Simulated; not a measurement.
# H_i (antibonding, by Se) in CdSe (P6_3mc): charge-transition levels and formation energies

Charge states of H_i (antibonding, by Se) in CdSe (P6_3mc), set against the band edges. Model: a cell of 72 host atoms with 1 H put in.

Program: an electronic-structure code. Level of theory: place-levels on r2SCAN runs: charge-transition levels and formation energies with image-charge correction and potential alignment at the atomic sites; PAW set soft_1. Results are calculated unless marked as measured.

## (1) The starting structure

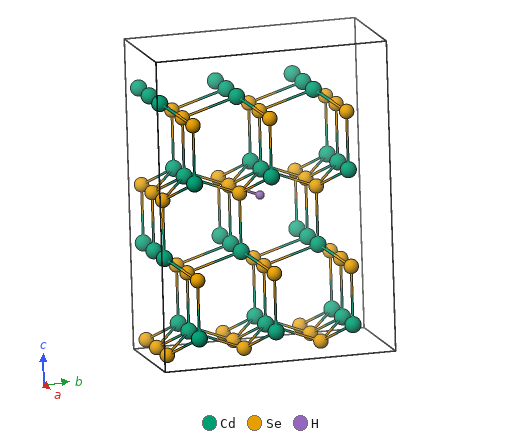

Start, viewed slightly off an axis; cadmium teal, selenium orange, hydrogen purple.

The cell holds 73 atoms: 36 Cd, 36 Se and 1 H. Its edges and angles: a = 13.023 Å, b = 13.023 Å, c = 14.159 Å, α = 90.0°, β = 90.0°, γ = 120.0°. It derives from CdSe (space group P6_3mc). Nearest the centre at fractional (0.618, 0.569, 0.403): H73 at 0.00 Å, Se36 at 1.49 Å, Cd37 at 2.57 Å, Cd61 at 2.57 Å, Cd34 at 2.58 Å, Se44 at 3.24 Å, Se68 at 3.24 Å, Se35 at 3.74 Å.

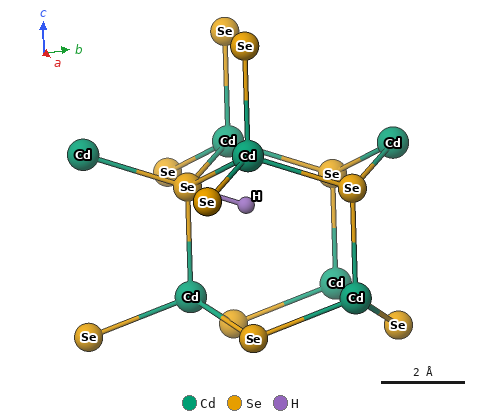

The atoms within 5 Å of the centre.

The host's dielectric constants go in as inputs: (8.02, 8.02, 8.09) for the electrons alone, (11.43, 11.43, 12.09) with the ions, computed on the host (DFPT, PBEsol, on the r2SCAN cell), and a cell off the functional's own equilibrium shifts the ionic part.

The cell's shortest repeat is 13.0 Å.

## (2) The runs of each charge state

Levels follow from differences of total energies between charge states, each relaxed by itself.

Random displacements of about 0.05 Å break the site symmetry at the start, so that the relaxation can reach a distorted minimum if there is one. Forces are taken at one point at (¼, ¼, ¼). The cell holds 1 electron more than the neutral one, with a uniform background that keeps it neutral on the whole.

The sampling was tested on the host first: at the k-points planned (1x1x1 shifted 0.25 0.25 0.25) its energy lies -0.014 eV an atom from the dense-mesh value, under the bound of 0.02 eV set for this test; that bounds the host's error, not the defect's.

One state's input; the others differ in charge, spin, start and seed, and in occupations where the table says so.

Contents of qm1.relax/input.yaml:

```yaml
crystal:
  lattice:
    - [13.02269577, 0.0, 0.0]
    - [-6.51134789, 11.27798537, 0.0]
    - [0.0, 0.0, 14.15932736]
  atoms:
    - { symbol: Cd, position: [0.11111111, 0.22222222, 2.861e-05] }
    - { symbol: Cd, position: [0.22222222, 0.11111111, 0.25002861] }
[... 7 atom lines left out ...]
    - { symbol: Cd, position: [0.22222222, 0.44444444, 0.25002861] }
[... 1 atom line left out ...]
    - { symbol: Se, position: [0.22222222, 0.44444444, 0.43797139] }
[... 14 atom lines left out ...]
    - { symbol: Se, position: [0.44444444, 0.22222222, 0.18797139] }
[... 1 atom line left out ...]
    - { symbol: Cd, position: [0.44444444, 0.22222222, 0.50002861] }
[... 4 atom lines left out ...]
    - { symbol: Cd, position: [0.55555556, 0.44444444, 0.25002861] }
    - { symbol: Se, position: [0.44444444, 0.55555556, 0.18797139] }
    - { symbol: Se, position: [0.55555556, 0.44444444, 0.43797139] }
    - { symbol: Cd, position: [0.44444444, 0.55555556, 0.50002861] }
[... 1 atom line left out ...]
    - { symbol: Se, position: [0.44444444, 0.55555556, 0.68797139] }
[... 2 atom lines left out ...]
    - { symbol: Cd, position: [0.55555556, 0.77777778, 0.25002861] }
[... 1 atom line left out ...]
    - { symbol: Se, position: [0.55555556, 0.77777778, 0.43797139] }
[... 14 atom lines left out ...]
    - { symbol: Se, position: [0.77777778, 0.55555556, 0.18797139] }
    - { symbol: Se, position: [0.88888889, 0.44444444, 0.43797139] }
    - { symbol: Cd, position: [0.77777778, 0.55555556, 0.50002861] }
[... 1 atom line left out ...]
    - { symbol: Se, position: [0.77777778, 0.55555556, 0.68797139] }
[... 2 atom lines left out ...]
    - { symbol: Cd, position: [0.88888889, 0.77777778, 0.25002861] }
    - { symbol: Se, position: [0.77777778, 0.88888889, 0.18797139] }
    - { symbol: Se, position: [0.88888889, 0.77777778, 0.43797139] }
    - { symbol: Cd, position: [0.77777778, 0.88888889, 0.50002861] }
[... 3 atom lines left out ...]
    - { symbol: H, position: [0.618019, 0.569372, 0.403009] }
  host:
    repeats: [3, 3, 2]
    atoms:
      - { symbol: Cd, position: [0.33333333, 0.66666667, 5.722e-05] }
      - { symbol: Cd, position: [0.66666667, 0.33333333, 0.50005722] }
      - { symbol: Se, position: [0.33333333, 0.66666667, 0.37594278] }
      - { symbol: Se, position: [0.66666667, 0.33333333, 0.87594278] }
total_charge: -1
basis:
  ecutwfc: 500
  xc_grid: 2
hamiltonian:
  xc: r2scan
  pseudopotentials: { kind: paw, paw: { folder: soft_1 } }
kpoints:
  mp_grid: { grid: [1, 1, 1], shift: [0.25, 0.25, 0.25] }
scf:
  occupations: { method: fixed }
  max_iter: 60
output:
  forces: true
  charged_corrections:
    epsilon: [8.02, 8.02, 8.09]
    static_epsilon: [11.43, 11.43, 12.09]
    defect_position: [0.618019, 0.569372, 0.403009]
relax:
  f_tol: 0.02
  max_steps: 80
  random_displacement: { amplitude: 0.05, seed: 2561 }
checkpoint:
  write: "../qm1.relax.run"
  compress: false
  write_wavefunctions: true
  write_every: 100000
```

The run is started by

```
dft run input.yaml --threads 6 --pin off --max-ram 37683MiB --backend cuda --events-out ev --progress --plain --runs-dir out
```

Defect states can disperse in a cell of this size, so the energy is taken again at a 2×2×2 shifted mesh, on the relaxed structure.

The run of this state that the levels use, under r2SCAN:

Contents of qm1.point/input.yaml:

```yaml
crystal:
  checkpoint: "../qm1.relax.run"
  host: checkpoint
total_charge: -1
basis:
  ecutwfc: 500
  xc_grid: 2
hamiltonian:
  xc: r2scan
  pseudopotentials: { kind: paw, paw: { folder: soft_1 } }
kpoints:
  mp_grid: { grid: [2, 2, 2], shift: [0.5, 0.5, 0.5] }
scf:
  occupations: { method: fermi_dirac, width: 0.01 }
  max_iter: 60
output:
  forces: true
  eigenvalues: true
  charged_corrections:
    epsilon: [8.02, 8.02, 8.09]
    static_epsilon: [11.43, 11.43, 12.09]
    defect_position: [0.618019, 0.569372, 0.403009]
  eigenstates: { localisation: true }
  populations: true
  band_densities: [{ bands: [v1, v1] }, { bands: [c1, c1] }]
  write_density: true
  write_potential: true
  volumetric_format: npy
  elf: true
checkpoint:
  read: "../qm1.relax.run"
  write: "../qm1.point.run"
  compress: false
  write_wavefunctions: false
  write_every: 100000
```

Relaxations under r2SCAN at one point at (¼, ¼, ¼); times on 1 × NVIDIA H100 80GB HBM3 with 6 threads of AMD EPYC 7R13 (Zen 3), shared host:

```csv
charge,moment (μB),occupations,outcome,steps,largest displacement against the far atoms (Å),time
−1,0,fixed,converged,19,1.24,84 s
0,1,fixed,converged,9,0.69,67 s
+1,0,fixed,converged,8,0.59,32 s
```

Single points under r2SCAN at a 2×2×2 shifted mesh; times on 1 × NVIDIA H100 80GB HBM3 with 6 threads of AMD EPYC 7R13 (Zen 3), shared host:

```
charge  moment (μB)  occupations    outcome  time
    −1            0  fermi-dirac  converged  33 s
     0            1  fermi-dirac  converged  72 s
    +1            0  fermi-dirac  converged  33 s
```

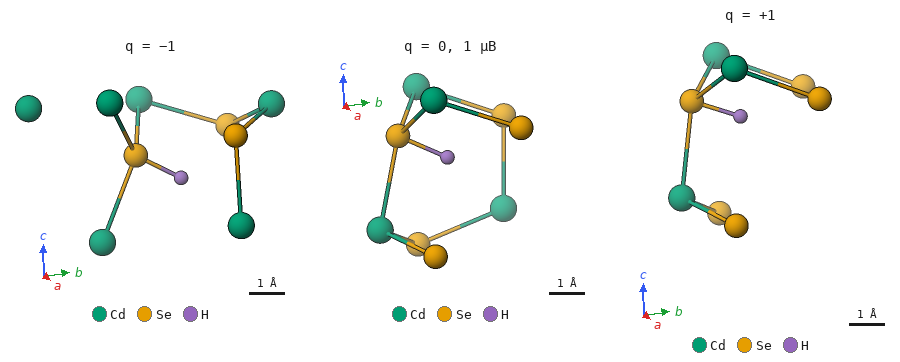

The structures near the centre after relaxation with r2SCAN, by charge. Bonds to atoms that aren't drawn are left out.

Distances (Å) from H73 to the nearest atoms after relaxation with r2SCAN:

| charge | moment (μB) | 1. | 2. | 3. | 4. | 5. | 6. |
| --- | --- | --- | --- | --- | --- | --- | --- |
| −1 | 0 | Se 1.50 | Cd 2.76 | Se 2.85 | Cd 2.94 | Cd 3.10 | Cd 3.10 |
| 0 | 1 | Se 1.56 | Cd 2.84 | Cd 2.99 | Se 3.02 | Cd 3.05 | Se 3.13 |
| +1 | 0 | Se 1.47 | Cd 2.85 | Cd 2.87 | Cd 2.88 | Se 3.02 | Se 3.08 |

## (3) Placing the levels, r2SCAN

A charged cell interacts with its images and the background, and its potential has another zero than the host's. place-levels removes the first by a point-charge model, screened by the static dielectric constant since the ions have relaxed around the charge, and the second by comparing potentials at atoms far from the defect.

The host is a run of the defect-free crystal in the same cutoffs, grids and k-points, so that basis and sampling errors cancel in part in the differences. The host is run in a cell of 4 atoms on a matching mesh. Its band edges are searched through the zone by a band path, so the gap is smaller than, or equal to, that on the mesh. Chemical potentials are energies per atom of H (H2 molecule), run with the same functional and cutoff.

Contents of levels.point.yaml:

```yaml
host:
  run: host.point.run
states: [qm1.point.run, q0_M1.point.run, qp1.point.run]
geometry_from:
  qm1.point.run: qm1.relax.run
  q0_M1.point.run: q0_M1.relax.run
  qp1.point.run: qp1.relax.run
  host.point.run: host.relax.run
chemical_potentials:
  H:
    energy: -15.945394
    dataset: "<sha256 of the dataset>"
epsilon: [8.02, 8.02, 8.09]
static_epsilon: [11.43, 11.43, 12.09]
vertical:
  - { from: qm1.point.run, to: qm1.point_neutral.run }
  - { from: qp1.point.run, to: qp1.point_neutral.run }
```

The run is started by

```
dft place-levels levels.point.yaml -- --threads 6 --pin off --max-ram 37683MiB
```

Numbers of over 12 decimals in the logs are rounded to 6 here.

What it wrote:

```text
[... repeated set-up lines and file paths are left out, and long positions are rounded to six places ...]
(+1/0) 1.632 eV above the valence edge (+1.959 eV without the band-filling correction), in the conduction band
(0/-1) 2.178 eV above the valence edge (+1.851 eV without the band-filling correction), in the conduction band
formation energy of charge +1: +0.197 eV with the Fermi level at the valence edge
formation energy of charge 0: +1.829 eV with the Fermi level at the valence edge
formation energy of charge -1: +4.007 eV with the Fermi level at the valence edge
vertical -1 to 0: no energy, since no alignment is typed
  the change from vertical[0].from (qm1.point.run) to vertical[0].to (qm1.point_neutral.run): by its potential at epsilon [8.02, 8.02, 8.09] it stands at 0.571 0.358 0.500, with an rms radius of about 2.0 Å (0.9 1.7 0.0 Å across the planes of the cell's [...]
vertical +1 to 0: no energy, since no alignment is typed
  the change from vertical[1].from (qp1.point.run) to vertical[1].to (qp1.point_neutral.run): by its potential at epsilon [8.02, 8.02, 8.09] it stands at 0.425 0.138 0.486, with an rms radius of about 7.8 Å (4.4 4.2 4.9 Å across the planes of the cell's [...]
  edges by r2scan, gap 1.097 eV; the host is sampled to repeats of 26.05 Å
  the defect's cells are sampled to repeats of 26.05 Å, like sampling
  charge +1: -494947.2250 eV with its correction of +0.148 eV, at epsilon [11.43, 11.43, 12.09], aligned at sites: +0.0026 eV, mean over 33 atomic sites at or beyond 6.51 Å from the defect at [0.6180, 0.5694, 0.4030], with -0.004539 for the charge's moments [...]
  charge 0: +0.000 eV for its dipole among its images, +0.000 omitted
  charge -1: -494930.1574 eV with its correction of +0.115 eV, at epsilon [11.43, 11.43, 12.09], aligned at sites: +0.0225 eV, mean over 33 atomic sites at or beyond 6.51 Å from the defect at [0.6180, 0.5694, 0.4030], with -0.000031 for the charge's moments [...]
  of states[2] (qp1.point.run): how wide its charge is, is not read beside other atoms or cores, and a band state would take no correction. [...]
  of states[1] (q0_M1.point.run): a band-filling correction moves a carrier to the host's band edge, which changes its energy by -0.327 eV; its displacements don't fall off away from the defect: farther atoms stand 0.016 Å off the host's places. [...]
  of states[0] (qm1.point.run): its displacements don't fall off away from the defect: farther atoms stand 0.041 Å off the host's places. [...]
  of vertical[0].from (qm1.point.run): its displacements don't fall off away from the defect: farther atoms stand 0.041 Å off the host's places. [...]
  of vertical[0].to (qm1.point_neutral.run): its displacements don't fall off away from the defect: farther atoms stand 0.041 Å off the host's places. [...]
  of vertical[1].from (qp1.point.run): it parts from the run at its places by a charge that spreads by about 4.4 Å along one vector (2 Å or more is wide), by its potential at epsilon [8.02, 8.02, 8.09], taken for that of held ions (one typed too small widens [...]
  of vertical[1].to (qp1.point_neutral.run): its moments are held at its close (magnetization.spin_locking), by a field of 0.222 eV a Bohr magneton, and its energy and levels are of the state that this holds: a run that lets them go can end lower; [...]
```

Wall time 0.38 s (6 threads of AMD EPYC 7R13 (Zen 3), shared host).

Under r2SCAN the gap is 1.10 eV, (+1/0) 1.63 (outside the gap) (with band filling), (0/−1) 2.18 (outside the gap) (with band filling) eV.

Levels between the charges placed, in eV above the valence top:

```
        gap (eV)  (+1/0)  (0/−1)
r2SCAN      1.10    1.63    2.18
```

Corrections by state:

```
charge  moment (μB)  image terms and alignment (eV)  band filling (eV)                                  ε used  over the lowest of its charge, as the program ranks them, band filling apart (eV)
    +1          0.0                           0.148                  -  principal values (11.43, 11.43, 12.09)                                                                              0.000
     0          1.0                           0.000             -0.327                                       -                                                                              0.000
    −1          0.0                           0.115                  -  principal values (11.43, 11.43, 12.09)                                                                              0.000
```

The charged structures listed were also run neutral, and place-levels reads from each pair, by the potential or the spins, how wide the charge is by which they differ; that can be the carrier of either run.

```csv
charge,rms radius (Å),spread where it is widest against the cell (Å),wide from (Å),reading
+1,7.8,4.40,1.95,wide
−1,2.0,1.74,1.95,narrow
```

The neutral runs of these pairs need not share the spin of the lowest neutral state, and very wide values only mean spread over the cell.

From the program's caveats on the states, each cut to its opening words:

- charge +1: how wide its charge is, is not read beside other atoms or cores, and a band state would take no correction
- charge 0 (1 μB): a band-filling correction moves a carrier to the host's band edge, which changes its energy by -0.327 eV
- charge 0 (1 μB): its displacements don't fall off away from the defect: farther atoms stand 0.016 Å off the host's places
- charge 0 (1 μB): flagged: stability check not made
- charge −1: its displacements don't fall off away from the defect: farther atoms stand 0.041 Å off the host's places

The host's formation energy from the elements is -0.759 eV per atom; it sets how far the chemical potentials can move.

Limit set by the element alone; other compounds of these elements are not counted. Chemical potentials from the elements' reference states: Cd 0.00 eV, Se -1.52 eV, H 0.00 eV. Formation energy by charge state (Cd-rich; gap 1.10 eV):

```
charge  at valence top (eV)  at conduction bottom (eV)  correction included (eV)
    +1                 0.20                       1.29                      0.15
     0                 1.83                       1.83                     -0.33
    −1                 4.01                       2.91                      0.12
```

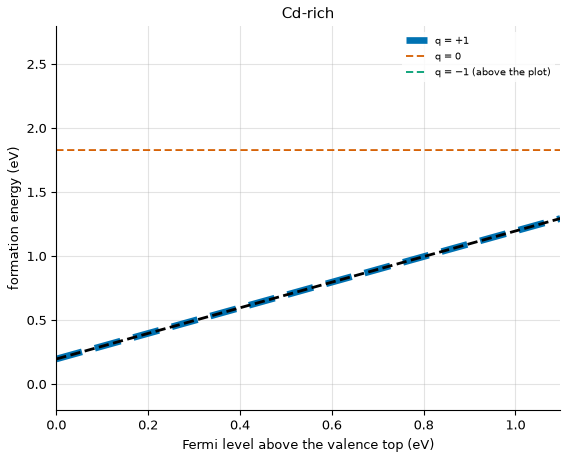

Formation energy against Fermi level; the thick line follows the lowest charge state.

[end of part 1 of 2]

[Logs are printed without paths, hosts, clocks, repeated set-up lines and the standing remarks that a program may print on its own settings, such as how far it seeks lower states.]

[Hosts, paths, dates, database ids (printed as entryN), source tags and the programs' standing remarks are cut or masked in the printed files.]

[Where a table of states has a column of steps, it counts the stored structures, which are thinned; the runs took as many ionic steps or more.]

[A defect's name tells the site on which it was built; relaxed atoms can leave that site.]

[For some hosts the program warned that the k-mesh of the response run may be too coarse for force constants and the static dielectric constant; such warnings are not shown here.]
